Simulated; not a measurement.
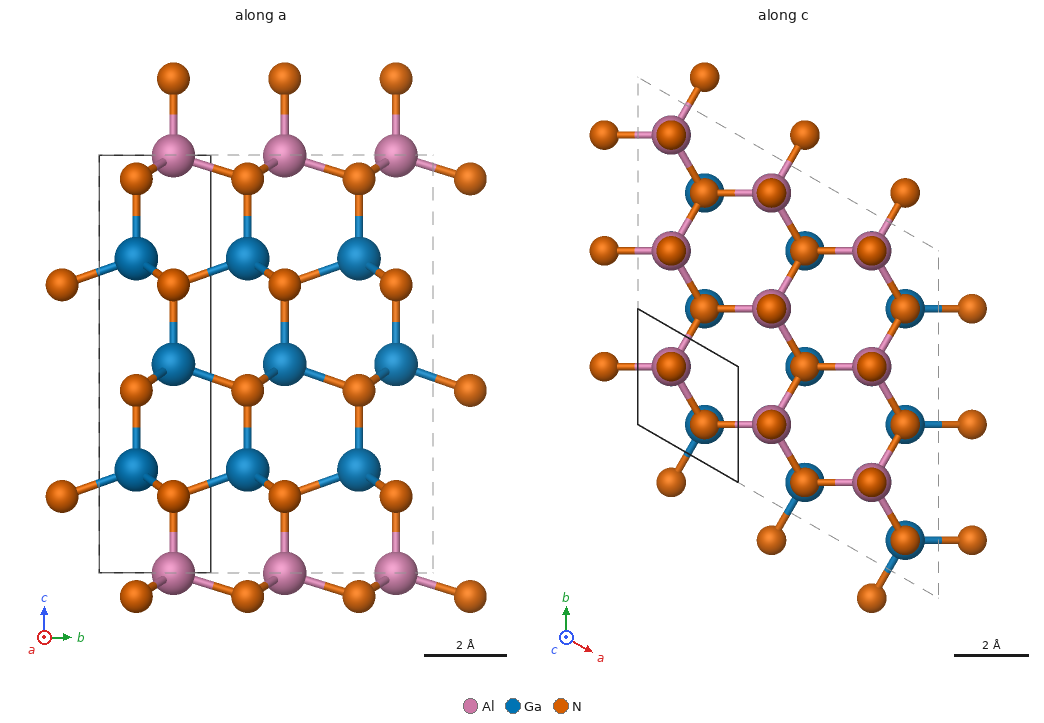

Drawn in the ball-and-stick manner and seen along the a axis and along the c axis. The solid frame is a single conventional unit cell within a 3×3×1 block. Some neighbours outside the box are added.

AlGa3N4, space group P3m1 (No. 156), a = 3.16 Å, b = 3.16 Å, c = 10.28 Å, α = 90.00°, β = 90.00°, γ = 120.00°.

Theory: difference of finished runs, DFT, PBE0, plane waves, PAW. Numerical settings: a 420 eV plane-wave basis.

Question: Classify it as metallic or gapped, with the value.

Answer: An insulator at this level, with a gap of 4.34 eV.

It goes back to a structure type filled with these elements by a generator (whether the compound takes this form wasn't checked). Earlier steps of the study may have refined or changed the cell and positions. It was run through an electronic-structure code as a DFT input.
